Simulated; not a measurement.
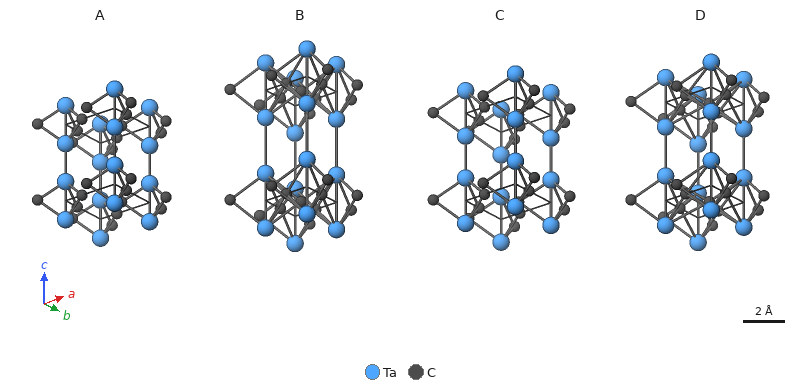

4 geometries from one relaxation of solid Ta2C3 (built on the random type) (coarse preliminary run), in shuffled order. The picture is a ball-and-stick view of the cell of the calculation, seen from a free direction.

Case: random cell with space group P-62m (No. 189).

Theory: DFT PBE, scalar-relativistic, plane waves, PAW. (plane-wave cutoff 420 eV; k-point mesh 6 × 6 × 4; occupations gaussian; smearing width 0.1 eV; no spin polarisation; cell and atoms relaxed; force threshold 0.04 eV/Å; at most 70 steps)

> Order the frames from highest to lowest energy.

A, C, D, B. They are steps 0, 3, 6, 15, at +25.820 eV per cell of the calculation, +7.407 eV per cell of the calculation, +2.329 eV per cell of the calculation relative to the last. The largest moves relative to the cell, 0.59 Å, are those of C atoms. By element the largest moves are C 0.59 Å, Ta 0.02 Å. Cell: a = b 4.188 → 3.536 Å (−15.6 %), c 3.887 → 5.644 Å (+45.2 %). Volume +3.5 %. Near-neighbour distances that change, for instance: Ta–Ta 1.943 → 2.857 Å, Ta–Ta 1.943 → 2.787 Å, C–Ta 2.956 → 2.251 Å, C–C 2.418 → 1.768 Å. New near contacts form: C–Ta (2.96 → 2.25 Å). Bond angles that change, for instance: Ta–C–Ta 69.7° → 76.5°, C–Ta–C 90.6° → 85.7°, Ta–Ta–C 124.8° → 128.2°. The space group (tolerance 0.01 Å) goes from P-62m (No. 189) to P6/mmm (No. 191). After 12 accepted moves (15 points after the start) the energy has fallen by 25.820 eV per cell of the calculation. Largest force component: 21 eV/Å at the start, 0.024 eV/Å at the end. Pressure: 201.03 GPa at the start and 0.10 GPa at the end. The SCF was repeated 3 times at an unchanged geometry on a basis and grid sized afresh for the cell, which shifted the energy by 0.583 eV per cell of the calculation at most.

Time and hardware: the PBE cell relaxation behind this (5 atoms in its input) took 29 s on one thread of Intel Xeon 6975P-C (Granite Rapids), with a peak memory of 0.38 GiB. Launch command: `dft run input.yaml --threads 1 --pin off --max-ram 2560MiB --backend cpu --events-out ev --progress --plain --runs-dir out`. The host was shared, and the program was a development build.
